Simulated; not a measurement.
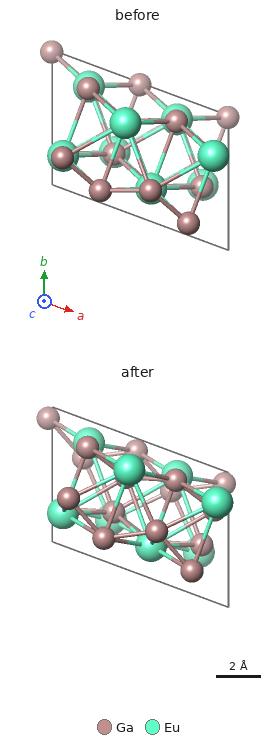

The structure of a slab of composition EuGa₂ (cut from the P6/mmm phase) before (top) and after (bottom) a relaxation, at one scale.

Style: ball-and-stick. Shown: the 2 × 1 repeat of the cell, outlined in the plane, without the vacuum, along the c axis.

The slab is the (1 0 1) face of EuGa2.

Level of theory: DFT PBE, scalar-relativistic, plane waves, PAW.

Input
```yaml
crystal:
  lattice:
    - [4.3214327188, 0.0, 0.0]
    - [-2.1607163594, 5.810991296, 0.0]
    - [0.0, 0.0, 24.5432705882]
  atoms:
    - { symbol: Ga, position: [0.4228244102, 0.8456488203, 0.3055827451] }
    - { symbol: Eu, position: [0.7073892922, 0.4147785844, 0.3250244706], spin: 7.43 }
    - { symbol: Ga, position: [0.9919541742, 0.9839083485, 0.3444661961] }
    - { symbol: Ga, position: [0.1302137024, 0.2604274048, 0.422233098] }
    - { symbol: Eu, position: [0.4147785844, 0.8295571688, 0.4416748235], spin: 7.43 }
    - { symbol: Ga, position: [0.6993434665, 0.3986869329, 0.461116549] }
    - { symbol: Ga, position: [0.8376029946, 0.6752059892, 0.538883451] }
    - { symbol: Eu, position: [0.1221678766, 0.2443357533, 0.5583251765], spin: 7.43 }
    - { symbol: Ga, position: [0.4067327587, 0.8134655173, 0.577766902] }
    - { symbol: Ga, position: [0.5449922868, 0.0899845736, 0.6555338039] }
    - { symbol: Eu, position: [0.8295571688, 0.6591143377, 0.6749755294], spin: 7.43 }
    - { symbol: Ga, position: [0.1141220509, 0.2282441017, 0.6944172549] }
basis:
  ecutwfc: 420
kpoints:
  mp_grid: { grid: [9, 6, 1] }
hamiltonian:
  xc: pbe
scf:
  occupations: { method: gaussian, width: 0.1 }
  lower_state_search: "off"
output:
  forces: true
  eigenvalues: true
  populations: true
magnetization:
  spin_polarized: true
relax:
  adjacent_minimum: "off"
  f_tol: 0.02
  max_steps: 60
efield:
  axis: 3
  dipole_correction: true
  ramp_width: 0.04
checkpoint:
  read: start.run
  write: ck
  compress: false
  write_wavefunctions: false
  write_every: 100000
```

Launched with:
```bash
dft run input.yaml --threads 4 --pin off --max-ram 10240MiB --backend cpu --events-out ev --progress --plain --runs-dir out
```

Question: Summarise the run.

Answer: The run was cut off at its time limit before it had confirmed the relaxation, so the last structure need not be the relaxed one. The largest moves relative to the layer's centre, 0.88 Å, are those of Ga1 and Ga12. Ga12 goes at 66° to the normal (−c side). Largest moves by element: Ga 0.88 Å, Eu 0.52 Å. The lattice vectors keep their values. Near-neighbour distances that change, for instance: Eu11–Ga12 3.341 → 3.599 Å, Eu11–Ga12 (another image) 3.341 → 3.092 Å, Eu2–Ga4 3.341 → 3.141 Å, Ga3–Ga4 2.495 → 2.653 Å. Among the angles between lasting bonds that change: Eu2–Ga1–Eu5 80.6° → 98.9°, Eu2–Ga1–Ga3 138.3° → 155.4°, Eu2–Ga1–Eu2 80.6° → 88.7°. After 8 geometry steps the energy has fallen by 0.218 eV per cell of the calculation. The largest force component goes from 0.33 to 0.048 eV/Å. The run took 37 min on 4 threads of Arm Neoverse V1, with other jobs on the host, peak memory 4.1 GiB.

Limits of the set-up: 4f states are treated without a Hubbard U.
